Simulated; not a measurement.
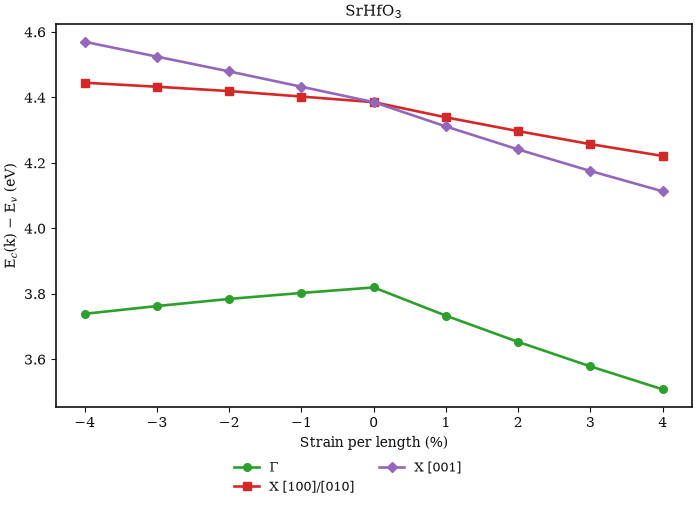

Lowest conduction level at each named k point, counted from the valence-band top at R.

System: cubic perovskite-type SrHfO₃, space group Pm-3m (No. 221), 5 atoms in the cell, relaxed with r2SCAN; unstrained, cubic a = 4.118 Å. The cell is strained biaxially in the xy plane; the length along z is relaxed again with r2SCAN. Points keep the names of the unstrained cell; those that the strain makes unlike carry their directions on the cubic axes x, y, z. Computed with an electronic-structure code: PBE, built-in PAW set, no spin polarisation, no spin-orbit coupling, 6×6×6 k mesh, 420 eV cutoff, Fermi-Dirac smearing of 0.02 eV.

**How does the strain split the X points of the conduction band?**

Unstrained, the X points are equivalent. At −4 % the lowest conduction level is 4.44 eV at X [100]/[010] and 4.57 eV at X [001] above the valence top, a splitting of 0.12 eV, or 31 meV for each 1 % of strain on average.

**Which of these conduction levels is lowest, and does that change?**

The lowest is the one at Γ, over the whole range, so among these points the gap stays indirect.

The values:
| strain | Γ (eV) | X [100]/[010] (eV) | X [001] (eV) |
| --- | --- | --- | --- |
| −4 % | 3.74 | 4.44 | 4.57 |
| −3 % | 3.76 | 4.43 | 4.52 |
| −2 % | 3.78 | 4.42 | 4.48 |
| −1 % | 3.80 | 4.40 | 4.43 |
| 0 % | 3.82 | 4.39 | 4.39 |
| +1 % | 3.73 | 4.34 | 4.31 |
| +2 % | 3.65 | 4.30 | 4.24 |
| +3 % | 3.58 | 4.26 | 4.18 |
| +4 % | 3.51 | 4.22 | 4.11 |

The strain splits the threefold valence top at R, and levels count from its highest part. Spin-orbit coupling is left out, which matters for Hf. LDA, GGA and most meta-GGA functionals understate gaps. The cell was built by a generator and needn't be a form met in nature. SrHfO3 is cubic only at high temperature; at room temperature it is distorted.

Time and hardware: 9 timed runs behind this (PBE single point; inputs of 5 atoms) needed 1.5 to 2.4 s of wall time each (median 2.2 s), on 2 threads of AMD EPYC 7R13 (Zen 3). Launch command: `dft run input.yaml --threads 2 --pin off --max-ram 20275MiB --backend cpu --events-out ev --progress --plain --runs-dir out`. The hosts were shared with other jobs. The program was a development build.
